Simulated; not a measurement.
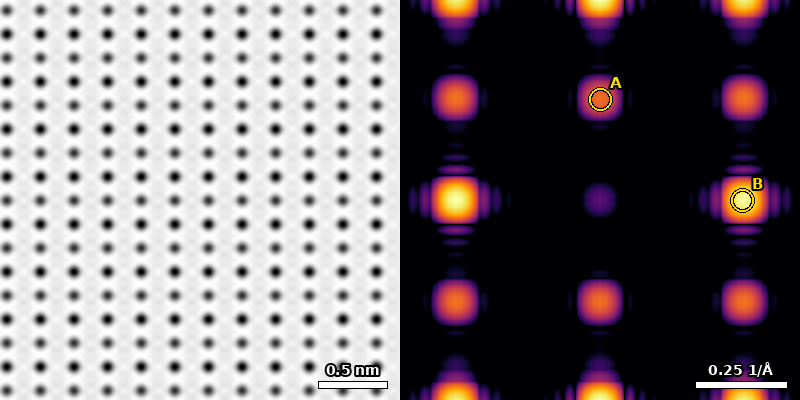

HRTEM-like image of YZn (Pm-3m, No. 221) along [110]. Simulated in the weak-phase-object approximation with neutral-atom potentials: 300 kV, Cs = 20 µm, defocus −75 Å (negative is underfocus), defocus spread 15 Å, aperture 1.36 1/Å. Model: coordinates from a relaxation with DFT, PAW plane waves, r2scan; the starting structure was generated, so it need not be a known form of this composition.

The right panel is the modulus of the image's Fourier transform on a logarithmic scale.

a = 3.565 Å, b = 3.565 Å, c = 3.565 Å, α = 90.00°, β = 90.00°, γ = 90.00°

Q: Index the marked spots and give their plane spacings (the zone axis points at the viewer; indices equivalent by symmetry, or all signs reversed, are as good).

A: (0 0 -1), d = 3.56 Å; B: (1 -1 0), d = 2.52 Å. A and B enclose 90°, and every spot obeys the zone law hu + kv + lw = 0 for [110].

Timing: the run behind this (2 atoms in its input) took 24 s (wall time) on 2 threads of Arm Neoverse V1, with a peak memory of 0.46 GiB. The host was shared with other jobs. The program was a development build.
